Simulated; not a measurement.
Input

```
crystal:
  lattice:
    - [0.0, 2.8436697254, 2.8436697254]
    - [2.8436697254, 0.0, 2.8436697254]
    - [2.8436697254, 2.8436697254, 0.0]
  atoms:
    - { symbol: Yb, position: [0.0, 0.0, 0.0] }
    - { symbol: As, position: [0.5, 0.5, 0.5] }
basis:
  ecutwfc: 420
kpoints:
  mp_grid: { grid: [16, 16, 16] }
hamiltonian:
  xc: pbe
scf:
  occupations: { method: gaussian, width: 0.1 }
output:
  forces: true
  stress: true
  eigenvalues: true
  write_density: true
  write_potential: true
  elf: true
  volumetric_format: npy
```

Run with:

```sh
dft run input.yaml --threads 1 --pin off --max-ram 2560MiB --backend cpu --events-out ev --progress --plain --runs-dir out
```

Below, planes, directions and counts refer to the conventional cell (a = 5.69 Å, b = 5.69 Å, c = 5.69 Å, α = 90.00°, β = 90.00°, γ = 90.00°).

Space group Fm-3m; a structure generated by program, which may or may not match a known phase; changed on purpose from its base cell (volume × 0.94); computed pressure about 4 GPa in this cell; computed without spin polarisation; no Hubbard U on the f states and no spin–orbit coupling.

These are results of an electronic-structure code, DFT PBE, scalar-relativistic, plane waves, PAW, not measurements.

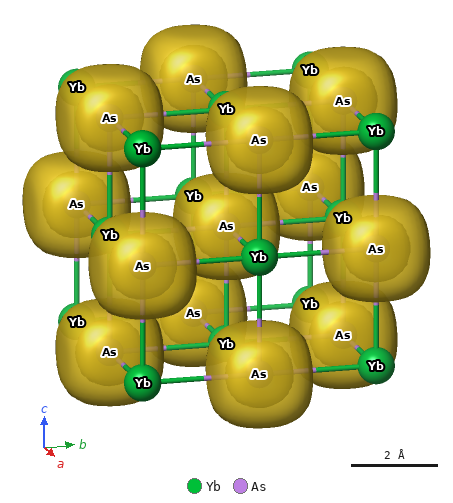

YbAs. Isosurface of the electron localisation function at 0.65 (yellow), seen slightly off an axis. Core shells and regions of very low density are left out. Sticks mark near contacts.

Core electrons are frozen (PAW), and the valence fields are smoothed inside the atomic spheres.

What do the ELF domains correspond to?

Answer. At this value the surface marks out four regions wrapped around As (the valence shell of each), counted in one cell of 8 atoms. Any copies at cell faces, edges or corners count once. Profiles from the grid: Yb–As (2.84 Å): the ELF is about 0.30 at the midpoint.

The PBE single point behind this (2 atoms in its input) took 13 s of wall time on one thread of Arm Neoverse V1, with a peak memory of 0.42 GiB. The host was shared, so the time is rough. The program was a development build.
